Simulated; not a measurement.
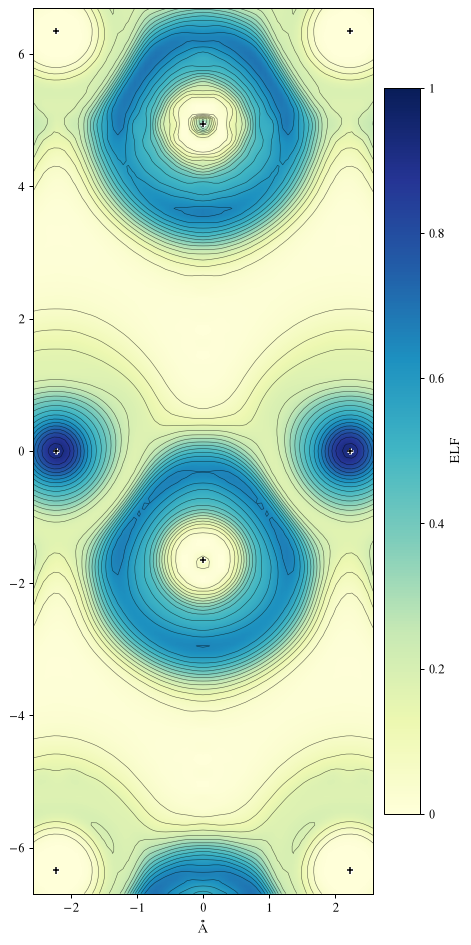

The electron localisation function on a plane through atoms (crosses mark nuclei in the plane).

All numbers below come from DFT PBE, scalar-relativistic, plane waves, PAW.

Candidates:
A. Zn4Se3S, a = 5.66 Å, b = 5.66 Å, c = 5.66 Å, α = 90.00°, β = 90.00°, γ = 90.00°. Space group P-43m; a structure generated by program, which may or may not match a known phase.
B. ZnCd3Te4, a = 4.45 Å, b = 4.45 Å, c = 12.69 Å, α = 90.00°, β = 90.00°, γ = 90.00°. Space group P-4m2; a structure generated by program, which may or may not match a known phase; changed on purpose from its base cell (volume × 0.91, shape and atoms relaxed); computed pressure about 4 GPa in this cell.

> Which system is this?

Candidate B: ZnCd3Te4 on the (100) plane of the conventional cell, which holds Zn, Cd and Te. Zn–Te (2.63 Å): the ELF is about 0.65 at the midpoint. Cd–Te (2.77 Å): the ELF is about 0.50 at the midpoint and 0.20 at its lowest between the atoms.

Wall times with 8 atoms in the input: PBE fixed-volume relaxation, 23 s; PBE single point, 33 s. They ran on 4 threads of Intel Xeon 6975P-C (Granite Rapids). This isn't a like-for-like benchmark. The hosts were shared with other jobs. The program was a development build.
